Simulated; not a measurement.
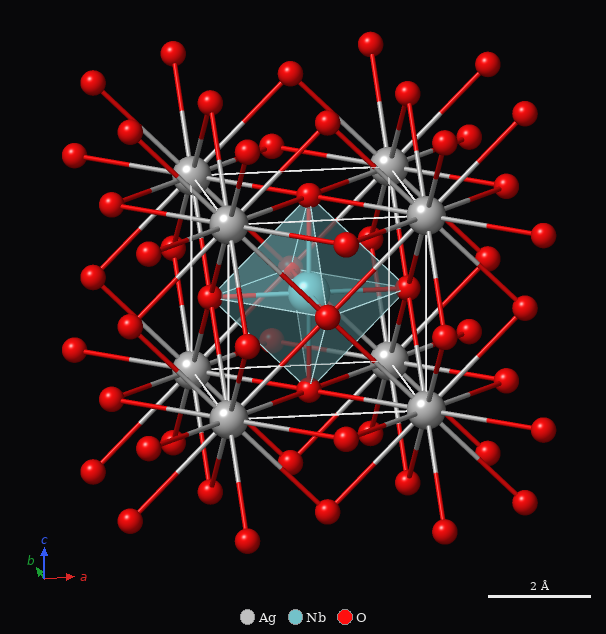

View slightly off an axis, drawn as a polyhedral model. Atoms at the boundary of the conventional unit cell (the box) are drawn once for each face, edge or corner they touch. Some neighbours outside the box are added.

NbAgO₃, cubic perovskite, space group Pm-3m (No. 221), a = 3.961 Å, b = 3.961 Å, c = 3.961 Å, α = 90.00°, β = 90.00°, γ = 90.00°. Its origin is a structure type filled with these elements by a generator (whether the compound takes this form wasn't checked). Earlier steps of the study may have refined or changed the cell and positions. It was the input of a calculation with the program.

This one geometry was computed with an electronic-structure code (DFT, plane waves, PAW) at three levels of theory: r2SCAN, HSE06 and PBE. It was relaxed beforehand with r2SCAN.

Question: Which level gives the highest pressure at this volume, and what does that say about its equilibrium volume?

Answer: Highest: PBE (4.7 GPa), which points to the largest equilibrium volume. Lowest, with the smallest volume: HSE06 (-1.8 GPa). Levels within 0.5 GPa of each other can't be told apart.

Question: How does the band gap change with the level of theory?

Answer: PBE: a gap of 1.45 eV, indirect; r2SCAN: a gap of 1.80 eV, indirect; HSE06: a gap of 2.70 eV, indirect.

Question: Collect the results in a table.

Answer:
| level | cutoff (eV) | k-mesh of the run's cell | gap (eV) | pressure (GPa) |
| --- | --- | --- | --- | --- |
| r2SCAN | 500 | 6×6×6 | 1.80 | 0.0 |
| HSE06 | 420 | 4×4×4 | 2.70 | -1.8 |
| PBE | 420 | 6×6×6 | 1.45 | 4.7 |

Gaps are taken on the k-mesh, the band path or extra points of each run.

Wall-clock times with 5 atoms in the input: PBE single point, 0.68 s; r2SCAN single point, 1.3 s; HSE06 single point, 15 s. They ran on 2 threads (processor not recorded). Launch command: `dft run input.yaml --threads 2 --pin off --max-ram 2211MiB --backend cpu --events-out ev --progress --plain --runs-dir out`. This isn't a like-for-like benchmark. The program was a development build.
